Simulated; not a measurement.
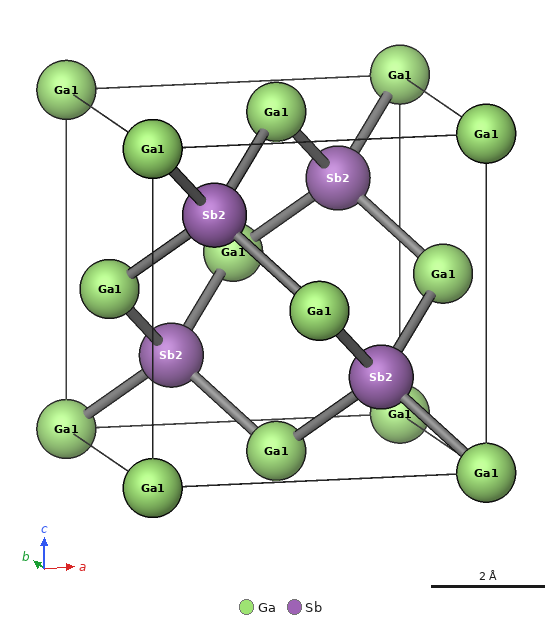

Reference structure: a crystal of GaSb (built on the zincblende type) at its r2SCAN-relaxed geometry. The picture is a ball-and-stick view of the conventional cell (4 times the calculation's cell), seen slightly off an axis. Lengths and directions refer to the drawn axes.

The calculation used DFT, HSE06, plane waves, PAW. (plane-wave cutoff 420 eV; k-point mesh 6 × 6 × 6; occupations fermi dirac; smearing width 0.02 eV; no spin polarisation)

Change: All lengths are scaled by +3.0 % (volume +9.3 %). The atoms were relaxed with r2SCAN under that strain, and this is a single point on that geometry.

Input
```yaml
crystal:
  lattice:
    - [0.0, 3.1578551619, 3.1578551619]
    - [3.1578551619, 0.0, 3.1578551619]
    - [3.1578551619, 3.1578551619, 0.0]
  atoms:
    - { symbol: Ga, position: [0.0, 0.0, 0.0] }
    - { symbol: Sb, position: [0.25, 0.25, 0.25] }
kpoints:
  mp_grid: { grid: [6, 6, 6] }
  band_path:
    path:
      - [0.0, 0.0, 0.0]
      - [-0.5, -0.5, 0.0]
      - [-0.375, -0.375, 0.25]
      - [-0.375, 0.0, 0.375]
      - [0.0, 0.0, 0.5]
      - [-0.5, -0.25, 0.25]
    npoints: 1
hamiltonian:
  xc: hse06
scf:
  occupations: { method: fermi_dirac, width: 0.02 }
  n_extra_bands: 4
output:
  forces: true
  stress: true
  eigenvalues: true
```

**What does the calculation give for the changed structure?**

Energy change: +32.8 meV per atom. The pressure goes from 0.2 to −3.7 GPa. All forces vanish by symmetry. Near-neighbour distances before and after: Ga–Sb 2.655 → 2.735 Å. The space group stays F-43m (No. 216).

The changed structure in the same view:

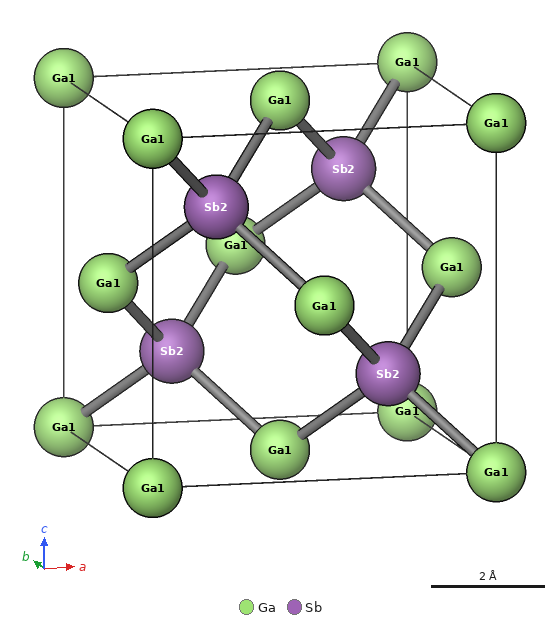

Run times: of two timed runs behind this (HSE06 single point; inputs of 2 atoms), the shorter needed 45 s of wall time and the longer 53 s, on one NVIDIA H100 GPU, with 2 threads of AMD EPYC 7R13 (Zen 3). The hosts were shared with other jobs. The program was a development build.
